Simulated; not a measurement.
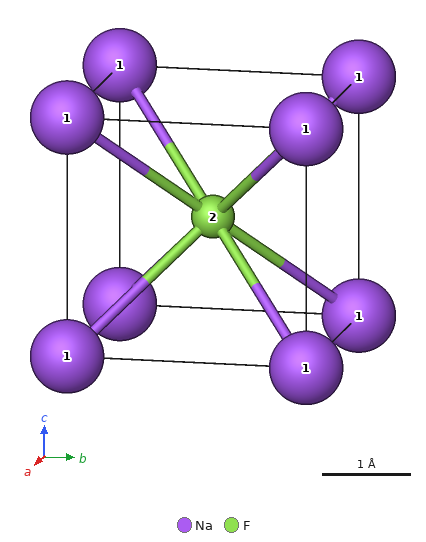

**Figure 1.** The input geometry (ball-and-stick view of the cell of the calculation, seen slightly off an axis; atoms are numbered from 1 in the order of the input). Near neighbours in the crystal (not all of them lie inside the picture): Na has 8 F at 2.42 Å; F has 8 Na at 2.42 Å.

NaF: GW calculation

System: NaF (Pm-3m, 2 atoms in the cell).
Method: DFT, HSE06, plane waves, PAW, no spin polarisation (unnamed code).

The structure was built on a prototype by a generator. The geometry comes from this level: r2SCAN. It belongs to a series of runs on one base structure; here: G0W0 settings. Figures and captions count atoms from 1; the log counts them from 0 in places.

## What the program printed
```
exact exchange: scf.exx.singularity resolves to wigner_seitz, which cuts the screened interaction at the faces of the exchange supercell's Wigner-Seitz cell, so that each pair interacts once, at the shortest of its separations (the periodic images that this leaves out come, for a point-like exchange hole, to about 0.002 eV on a filled level). The cut falls within the interaction's reach, and what an exchange supercell this small leaves in the energy, the band gaps and, where it is computed, the pressure is not bounded here. The exchange supercell (the smallest cell that an SCF of this deck is solved on times the 4×4×4 mesh of the exchange sum) has its nearest image at L = 11.17 Å, 2.32 times the interaction's range 1/ω = 4.81 Å. A denser mesh of the exchange sum (kpoints.mp_grid; where a k-mesh is refused, the cell repeated along its short axes), shrinks what is left. The k-mesh (kpoints.mp_grid) can leave an error of its own, as it does under a semilocal functional: two runs of this structure under PBE, one on that k-mesh and one on a denser one or on the cell repeated (per cell), show about how large it is in the energy; in a metal the hybrid's can be larger than they show. Converge the k-mesh under the hybrid itself. See scf.exx.q_mesh
Engine: dft, x86_64-unknown-linux-gnu
Pseudopotentials: kind: paw
Pseudopotential: Na, paw, valence charge 9, recommended cutoff 420 eV (normal), Na.paw
Pseudopotential: F, paw, valence charge 7, recommended cutoff 420 eV (normal), F.paw
Functional definition: HSE06
  parameter a = 0.25
  parameter omega = 0.11/bohr
  exchange = pbe_x - a*pbe_x_sr(omega) + a*exact_x_sr(omega)
  correlation = pbe_c
davidson cushion auto → on  (no smearing: the cushion is to keep the highest requested band from converging to the state above it; pin scf.eigensolver.cushion to override)
Crystal: 2 atoms, lattice volume = 21.799 Å³
Basis set: ecut = 420 eV, 437 PW (Γ)
Bands: 12, of which v1, the nominal top of the filled ones, is band 8 counted from 1 (7 counted from 0)
Symmetry: 48 space group operations
Space group: Pm-3m (ITA 221), of the structure as read, at distance tolerance 2.8e-5 Å
k-points: 10 of 64
Non-local potential: Na, projectors of the file, l = 0: 3, l = 1: 2, l = 2: 1
Non-local potential: F, projectors of the file, l = 0: 2, l = 1: 2, l = 2: 1
PAW form: soft (Blöchl's): semilocal exchange-correlation on the pseudo side does not see the compensation charge
PAW frozen core: Na, regenerated for the run's functional, and the local potential with it (the file was generated under x = pbe(κ = 0.804, μ = 0.2195149727645171), c = pbe(β = 0.06672455060314922))
PAW frozen core: F, regenerated for the run's functional, and the local potential with it (the file was generated under x = pbe(κ = 0.804, μ = 0.2195149727645171), c = pbe(β = 0.06672455060314922))
PAW one-centre angular grid: Na, 110 points (default); XC on 96 Gauss nodes
PAW one-centre angular grid: F, 110 points (default); XC on 64 Gauss nodes
Initial density: superposition of atomic densities (neutral atoms: chi_scale 0, normalization atom), corrected by the library's trained network
Initial wavefunctions: pseudopotential atomic-orbital guess
Functional: x = pbe(κ = 0.804, μ = 0.2195149727645171), c = pbe(β = 0.06672455060314922), warm-up for x = pbe(κ = 0.804, μ = 0.2195149727645171) + 0.25 (exact − pbe) at short range (hse, ω = 0.20786987370883472 Å⁻¹), c = pbe(β = 0.06672455060314922); HSE06 as pw.x's `hse` composes it (authors' and Libxc's form: `xc: wpbeh`)
SCF iter   1: F=—  HF=-2297.089481 eV  |F-HF|=—  |Δ(HF+E_count)|=         —  Δρ=1.74e-3  dr2=7.05e-4  ethr=1.77e-3  ⟨swp⟩=2.0  Hψ=828  notcnv=0
preconditioner: auto → none  [insulator: Δε(μ)=6.090 eV  Ē_g=27.295 eV  n_scr=6 (ndim 8)  ℏωp=29.8 eV  f_vac=0.030]
SCF iter   2: F=-2297.089367 eV  HF=-2297.089437 eV  |F-HF|=7.08e-5  |Δ(HF+E_count)|=   4.33e-5  Δρ=1.30e-3  dr2=1.53e-4  ethr=4.40e-6  ⟨swp⟩=3.1  Hψ=349  notcnv=0
SCF 1 stopped early in 2 iterations: F = -2297.089367 eV  dr2 = 1.53e-4
  greatest PAW one-centre occupation: 0.999 electrons in one spin orbital (limit 2), on the Na atom at site 0 (counted from 0), in its partial waves of l = 0
Initial density: handed on by an earlier stage of this run
Initial wavefunctions: those handed on with the density
Functional: x = pbe(κ = 0.804, μ = 0.2195149727645171) + 0.25 (exact − pbe) at short range (hse, ω = 0.20786987370883472 Å⁻¹), c = pbe(β = 0.06672455060314922); HSE06 as pw.x's `hse` composes it (authors' and Libxc's form: `xc: wpbeh`)
Exchange kernel: α = 0.2500, screened, ω = 0.2079 Å⁻¹, Wigner–Seitz truncation, v(0) = 954.2828 eV·Å³, q-mesh 4×4×4, nearest image of the exchange supercell L = 11.17 Å, pair-density grid 15×15×15, without the augmentation charges, whose exchange is taken in its separable form by FFT convolution over the k-point mesh (sized by the pseudopotential files, 20×20×20 at the most), smooth part of the exact exchange by density-matrix convolution
Frozen-core exchange: fock
SCF iter   1: F=—  HF=-2297.112801 eV  |F-HF|=—  |Δ(HF+E_count)|=         —  Δρ=1.00e-2  dr2=1.95e-2  ethr=9.58e-6  ⟨swp⟩=4.5  Hψ=493  notcnv=0
preconditioner: auto → none  [insulator: Δε(μ)=8.442 eV  Ē_g=30.639 eV  n_scr=6 (ndim 8)  ℏωp=29.8 eV  f_vac=0.028]
SCF iter   2: F=—  HF=-2297.106502 eV  |F-HF|=—  |Δ(HF+E_count)|=   6.30e-3  Δρ=5.41e-3  dr2=1.99e-3  ethr=9.58e-6  ⟨swp⟩=4.0  Hψ=427  notcnv=0
SCF iter   3: F=—  HF=-2297.108801 eV  |F-HF|=—  |Δ(HF+E_count)|=   2.30e-3  Δρ=2.11e-3  dr2=5.61e-4  ethr=9.58e-6  ⟨swp⟩=2.1  Hψ=281  notcnv=0
SCF iter   4: F=—  HF=-2297.108628 eV  |F-HF|=—  |Δ(HF+E_count)|=   1.72e-4  Δρ=7.57e-4  dr2=8.55e-5  ethr=3.38e-6  ⟨swp⟩=2.0  Hψ=280  notcnv=0
iter 5 solved again at ethr=3.91e-9 eV; its pass at ethr=4.12e-7 eV (dr2=6.25e-7 eV) is discarded
SCF iter   5: F=—  HF=-2297.108610 eV  |F-HF|=—  |Δ(HF+E_count)|=   1.85e-5  Δρ=9.52e-5  dr2=1.14e-5  ethr=3.91e-9  ⟨swp⟩=3.2  Hψ=624  notcnv=0
eigensolver tolerance schedule calibrated: the retry pair's looser diagonalisation under-reported the residual by θ = 0.24 (0.12/decade); ethr = c·dr2/N_el runs at the constant in force after the calibration composes with the one it found (an armed cap, an earlier calibration), c = 7.2e-2
SCF iter   6: F=—  HF=-2297.108678 eV  |F-HF|=—  |Δ(HF+E_count)|=   6.84e-5  Δρ=3.67e-4  dr2=1.89e-5  ethr=3.68e-9  ⟨swp⟩=4.0  Hψ=444  notcnv=0
SCF iter   7: F=-2297.108672 eV  HF=-2297.108672 eV  |F-HF|=4.28e-9  |Δ(HF+E_count)|=   6.27e-6  Δρ=7.46e-6  dr2=4.34e-7  ethr=3.68e-9  ⟨swp⟩=4.0  Hψ=420  notcnv=0
SCF 2 stopped early in 7 iterations: F = -2297.108672 eV  dr2 = 4.34e-7
hybrid outer 1: dexx = +3.368e-3 eV, tail = 8.62e-6 eV
Exchange kernel: α = 0.2500, screened, ω = 0.2079 Å⁻¹, Wigner–Seitz truncation, v(0) = 954.2828 eV·Å³, q-mesh 4×4×4, nearest image of the exchange supercell L = 11.17 Å, pair-density grid 15×15×15, without the augmentation charges, whose exchange is taken in its separable form by FFT convolution over the k-point mesh (sized by the pseudopotential files, 20×20×20 at the most), smooth part of the exact exchange by density-matrix convolution
Frozen-core exchange: fock
SCF iter   1: F=—  HF=-2297.108728 eV  |F-HF|=—  |Δ(HF+E_count)|=         —  Δρ=9.28e-5  dr2=1.36e-6  ethr=2.69e-7  ⟨swp⟩=2.8  Hψ=288  notcnv=0
preconditioner: auto → none  [insulator: Δε(μ)=8.334 eV  Ē_g=30.546 eV  n_scr=6 (ndim 8)  ℏωp=29.8 eV  f_vac=0.042]
iter 2 solved again at ethr=1.11e-10 eV; its pass at ethr=7.55e-9 eV (dr2=1.77e-8 eV) is discarded
SCF iter   2: F=-2297.108727 eV  HF=-2297.108727 eV  |F-HF|=2.20e-8  |Δ(HF+E_count)|=   5.65e-7  Δρ=1.85e-5  dr2=3.41e-8  ethr=1.11e-10  ⟨swp⟩=3.4  Hψ=660  notcnv=0
SCF 3 converged in 2 iterations: F = -2297.108727 eV  dr2 = 3.41e-8
```

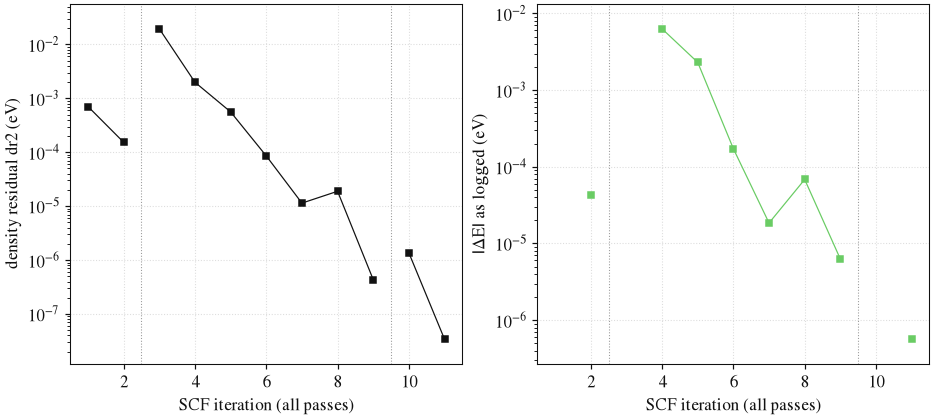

**Figure 2.** Convergence of the self-consistent field: density residual dr2 and size of the energy change against the SCF iteration. The run starts with a semilocal functional; after that each stretch between dotted lines is one SCF of the hybrid functional between two exact rebuilds of the exchange operator by the outer loop. Early passes are stopped at a loose threshold. The passes take 2, 7 and 2 iterations.

```
hybrid outer 2: dexx = +1.028e-7 eV, tail = 8.67e-8 eV, Δε = 2.62e-3 eV (about 3.36e-4 eV left of the loop's levels)
NSCF: frozen V_eff on 10 k-points
Exchange-term sweep: 0 of 10 (spin, k) points
Exchange-term sweep: 1 of 10 (spin, k) points
Exchange-term sweep: 2 of 10 (spin, k) points
Exchange-term sweep: 3 of 10 (spin, k) points
Exchange-term sweep: 4 of 10 (spin, k) points
Exchange-term sweep: 5 of 10 (spin, k) points
Exchange-term sweep: 6 of 10 (spin, k) points
Exchange-term sweep: 7 of 10 (spin, k) points
Exchange-term sweep: 8 of 10 (spin, k) points
Exchange-term sweep: 9 of 10 (spin, k) points
Exchange-term sweep: 10 of 10 (spin, k) points
G₀W₀ screening: q 1/1
G₀W₀ self-energy: k 1/6
G₀W₀ self-energy: k 2/6
G₀W₀ self-energy: k 3/6
G₀W₀ self-energy: k 4/6
G₀W₀ self-energy: k 5/6
G₀W₀ self-energy: k 6/6
hybrid SCF converged: 2 outer / 9 inner (+2 warm-up), last move |dexx| = 1.03e-7 eV, tail = 8.67e-8 eV
Stability not checked: this state was not tested for a lower state beside it, because the functional holds exact exchange (a hybrid, or Hartree-Fock), whose exchange loop this test does not read (fock_operator; see scf.lower_state_search)
Free energy (F): -2297.108728 eV
Frozen-core exchange: fock
Harris-Foulkes:  -2297.108728 eV  (|F-HF|=2.20e-8)
Internal energy: -2297.108728 eV  (E = F + TS)
E sigma→0 (E₀):  -2297.108728 eV
Fermi energy:    1.265255 eV
--- Per-component energies (eV) ---
  E_band       = -260.927497
  E_kinetic    = 331.938223
  E_local      = -1569.570746  (includes V_loc(G=0)·N_el)
  E_nonlocal   = 187.456877
  E_hartree    = 548.664736
  E_xc         = -96.577176
  E_vxc        = -122.837869  (∫ρ·V_xc dr)
  E_exx        = -69.901142  (= α·E_x^exact, valence–valence)
  E_paw        = -417.973944  (= ΣΔE_a)
  E_vpaw       = -45.442160  (= ΣTr[D̂ρ^β])
  E_aug_tail   = 0.001912  (compensation charges beyond the density's cutoff)
  E_ewald      = -1211.083358
  E_core_change = -0.064110  (= ΣΔE_core)
  E_smearing   = -0.000000  (= −TS)
  E_closure    = -0.000000  (closes the sum)
  Σ components = -2297.108728   (vs F -2297.108728, Δ=9.09e-13)
--- Band table (eV; the first three rows and the last of 10) ---
  k-point 0: bands = ["-50.1247", "-20.2117", "-20.1707", "-20.1707", "-20.1707", "0.9124", "0.9124", "0.9124", "9.5984", "19.3060"]
  k-point 1: bands = ["-50.1114", "-20.7674", "-20.1555", "-20.1555", "-19.5705", "-0.3998", "0.9780", "0.9780", "11.4231", "18.3355"]
  k-point 2: bands = ["-50.0982", "-21.0143", "-20.1402", "-20.1402", "-19.2703", "-1.4731", "1.0451", "1.0451", "14.4659", "15.5897"]
  k-point 9: bands = ["-50.0502", "-20.3529", "-20.3529", "-20.3529", "-19.4139", "-0.4859", "-0.4859", "-0.4859", "18.0165", "18.0165"]
  guard bands above this table: 2 of the run's 12 bands. The solve was not asked for them (output.publish_guard_bands: true or output.eigenvalues: true publishes all)
--- G₀W₀: contour deformation, 5 samples at zero and on the imaginary axis and 2 off it, 1 q-point, 60 empty bands' worth ---
  eigenvalues of the whole cell's RPA ε∞ on this k-mesh (on a slab, of 1 + 4πα/V) = 1.7397, 1.7397, 1.7397; static W/v taken at q = 0 is 0.574821
  bands read: the sum over 68 bands ends inside a degenerate multiplet in 3 slots, whose members it reads at an even weight; the widest, k=0: bands 68 to 70 (counted from 1) at 1/3 each
  gw.qp_kpoints: band_edges: 6 of 10 stored k-points solved, in 1 pass; an edge of the gap read off the rows below is read off those points alone
    valence top: of the k-points left out ik 8 came nearest to being solved in a further pass, in band 8 (counted from 1, as in the quasiparticle table): it holds the edge there only if its correction is more favourable than any solved in that band by at least 0.840 eV; those differ by 0.084 eV
    conduction bottom: of the k-points left out ik 6 came nearest to being solved in a further pass, in band 9 (counted from 1, as in the quasiparticle table): it holds the edge there only if its correction is more favourable than any solved in that band by at least 4.203 eV; those differ by 0.546 eV
    ik  band        ε_KS         Σx   Σc(E_QP)       V_xc       Z   E_QP_lin       E_QP  E_QP is
     0     8      0.9124   -33.8180     5.6738   -25.5215  0.8305    -1.7702    -1.7103  root
     0     9      9.5984    -5.5173    -3.9796   -10.9381  0.8786    11.0526    11.0395  root
     1     8      0.9780   -33.9059     5.7334   -25.5843  0.8300    -1.6687    -1.6102  root
     1     9     11.4231    -6.5906    -3.9054   -12.1323  0.8759    13.0764    13.0593  root
     2     8      1.0451   -34.0383     5.8028   -25.6485  0.8294    -1.6006    -1.5419  root
     2     9     14.4659    -5.4588    -4.0164   -10.9989  0.8779    16.0045    15.9896  root
     3     8      1.0649   -34.1052     5.8108   -25.7031  0.8293    -1.5854    -1.5265  root
     3     9     12.8705    -7.1055    -3.8490   -12.6718  0.8744    14.6066    14.5877  root
     4     8      1.1538   -34.3453     5.8944   -25.8271  0.8285    -1.5308    -1.4699  root
     4     9     15.6744    -6.5733    -3.8600   -12.1443  0.8739    17.4042    17.3854  root
     5     8      1.2653   -34.6989     6.0124   -26.0155  0.8276    -1.4695    -1.4058  root
     5     9     15.5440    -3.0708    -4.0832    -8.3249  0.8791    16.7236    16.7149  root
```

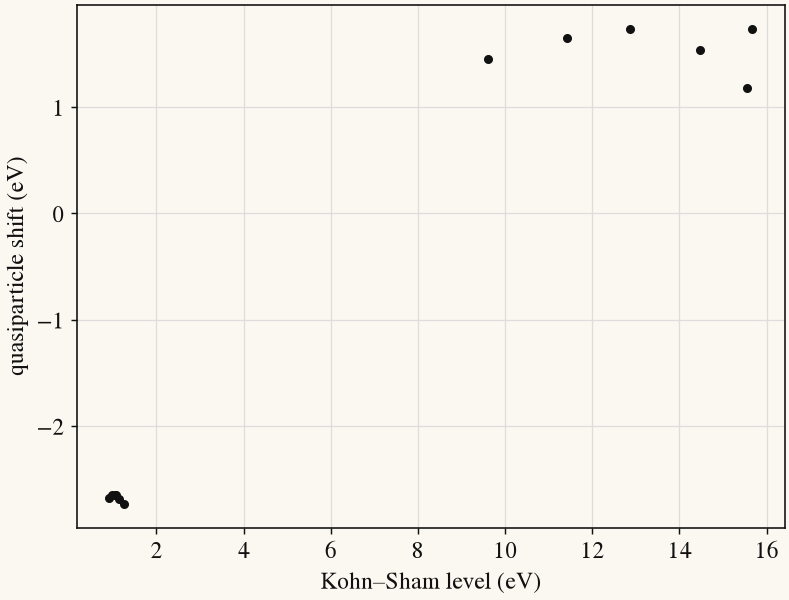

**Figure 3.** Quasiparticle corrections (linearised) against the Kohn–Sham levels, for the bands and k-points computed. On this mesh the gap goes from 8.33 to 12.45 eV.

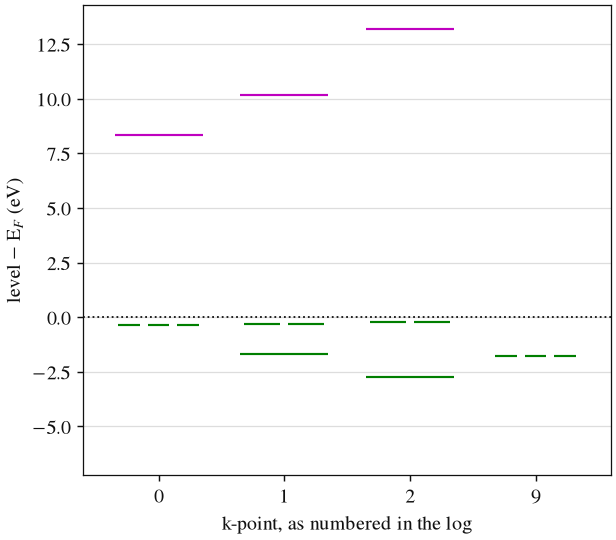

**Figure 4.** Kohn–Sham levels near the Fermi level (dotted) at the few k-points that the log prints; levels within 0.02 eV of each other stand side by side. Among these points the highest filled and lowest empty levels are 8.55 eV apart; the gap on the full mesh, 8.33 eV, has an edge at a point that isn't printed.

This output came from the following input.

## Input
```yaml
crystal:
  lattice:
    - [2.7934852186, 0.0, 0.0]
    - [0.0, 2.7934852186, 0.0]
    - [0.0, 0.0, 2.7934852186]
  atoms:
    - { symbol: Na, position: [0.0, 0.0, 0.0] }
    - { symbol: F, position: [0.5, 0.5, 0.5] }
kpoints:
  mp_grid: { grid: [4, 4, 4] }
hamiltonian:
  xc: hse06
scf:
  occupations: { method: fixed }
gw:
  n_empty_bands: 60
  ecut_chi: 80
  qp_bands: [v1, c1]
  qp_kpoints: band_edges
  screening: { model: contour_deformation }
  q_mesh: [1, 1, 1]
```

Run as:
```bash
dft run input.yaml --threads 4 --pin off --max-ram 3686MiB --backend cpu --events-out ev --progress --plain --runs-dir out
```

## Summary

```tsv
quantity	value
outcome	converged
space group (tolerance 0.01 Å)	Pm-3m (221)
electrons treated	16
free energy	−2297.1087 eV
Fermi energy	1.265 eV
gap on the k-point mesh	8.33 eV
quasiparticle gap on the mesh	12.45 eV
hardware	4 threads of an x86-64 CPU, shared host
wall time	12 s (CPU time 27 s)
peak memory	0.43 GiB
```

## Notes

Settings noted for this run: G0W0 settings. The GW levels are not extrapolated in basis or mesh.
